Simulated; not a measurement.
InGa2As3

```yaml
crystal:
  lattice:
    - [4.10111, 0.00000, 0.00000]
    - [0.00000, 12.32335, 0.00000]
    - [0.00000, 0.00000, 5.82751]
  atoms:
    - { symbol: Ga, position: [0.00000, 0.66903, 0.00051] }
    - { symbol: Ga, position: [0.50000, 0.16903, 0.50051] }
    - { symbol: As, position: [0.00000, 0.17489, 0.26264] }
    - { symbol: As, position: [0.50000, 0.67489, 0.76264] }
    - { symbol: Ga, position: [0.00000, 0.33097, 0.00051] }
    - { symbol: Ga, position: [0.50000, 0.83097, 0.50051] }
    - { symbol: As, position: [0.00000, 0.82511, 0.26264] }
    - { symbol: As, position: [0.50000, 0.32511, 0.76264] }
    - { symbol: In, position: [0.00000, 0.00000, 0.00063] }
    - { symbol: In, position: [0.50000, 0.50000, 0.50063] }
    - { symbol: As, position: [0.00000, 0.50000, 0.22307] }
    - { symbol: As, position: [0.50000, 0.00000, 0.72307] }
```

Space group Imm2; started from the ordered alloy on zincblende lattice prototype, which need not be the ambient phase; computed pressure about 2 GPa in this cell.

Theory: DFT, PBE with spin-orbit coupling, plane waves, PAW.

Core electrons are frozen (PAW), and the valence fields are smoothed inside the atomic spheres.

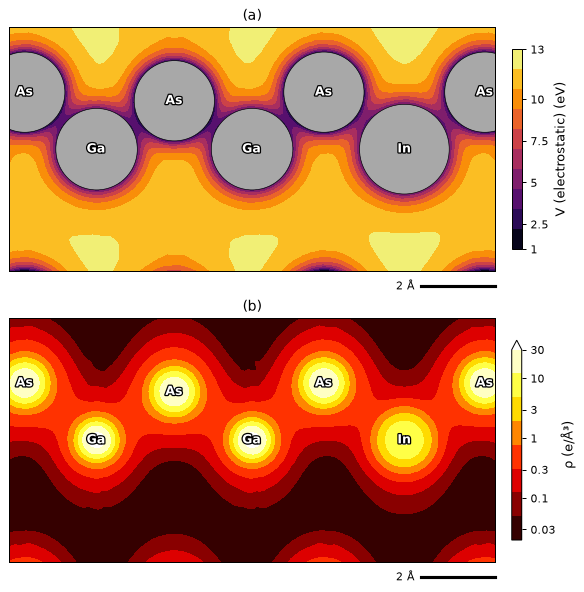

Figure 1. (a) electrostatic potential (local pseudopotential plus Hartree) felt by an electron; (b) valence electron density on the (100) plane of the conventional cell. Grey discs cover the atomic cores in the potential map.

> What does the map show?

- The section cuts through Ga, As and In sites.
- Ga–As (2.45 Å): the density is about 0.49 e/Å³ at the midpoint.
- In–As (2.64 Å): ρ at the midpoint is about 0.41 e/Å³.
- Between the atoms the lowest density in this plane is 0.009 e/Å³.
- Outside the cores the potential energy rises away from the atoms and is highest about 2.3 Å from the nearest atoms; its zero is arbitrary.

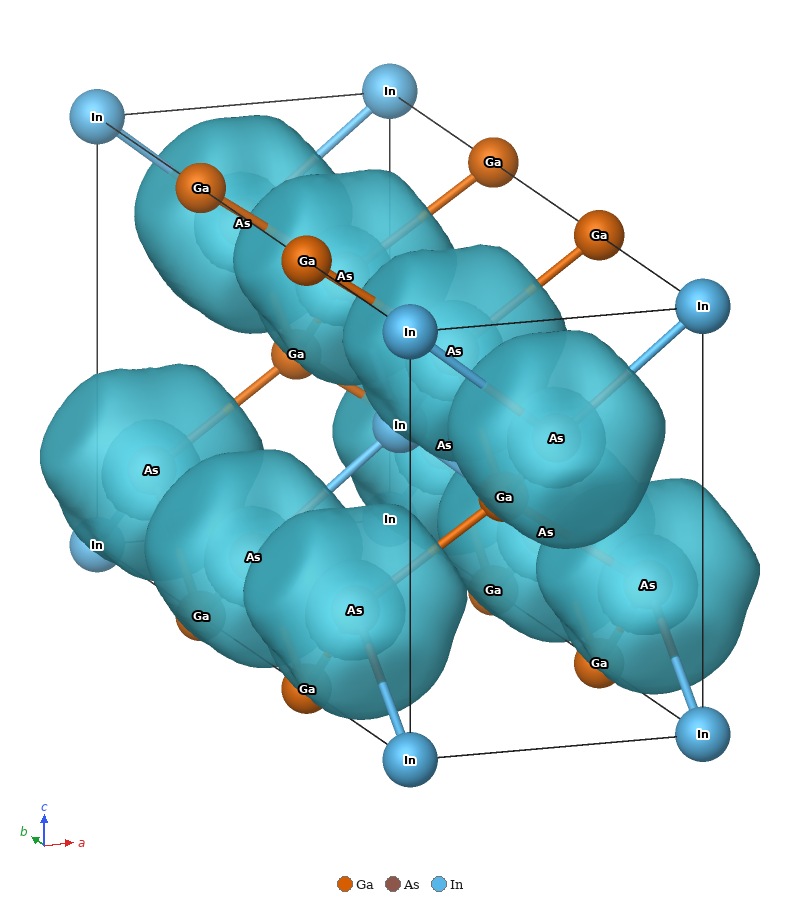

Figure 2. Isosurface of the electron localisation function at 0.55 (cyan), seen slightly off an axis. Only the valence region is drawn (cores and ρ < 0.01 e/Å³ removed). Sticks mark near contacts.

> Where are the electrons localised?

The surface consists of six regions on As in which the atom's valence shell and bonds are merged, counted in one cell of 12 atoms. Regions shared between cells count once. Along the contacts the grid gives the following. Ga–As (2.45 Å): the ELF peaks at about 0.75 between the atoms (a shared electron pair). In–As (2.61 Å): the ELF peaks at about 0.75 between the atoms (a shared electron pair).

Cost: the run behind this (6 atoms in its input) took 69 s on one NVIDIA H100 GPU, with 2 threads of AMD EPYC 7R13 (Zen 3). The host was shared with other jobs. The program was a development build.
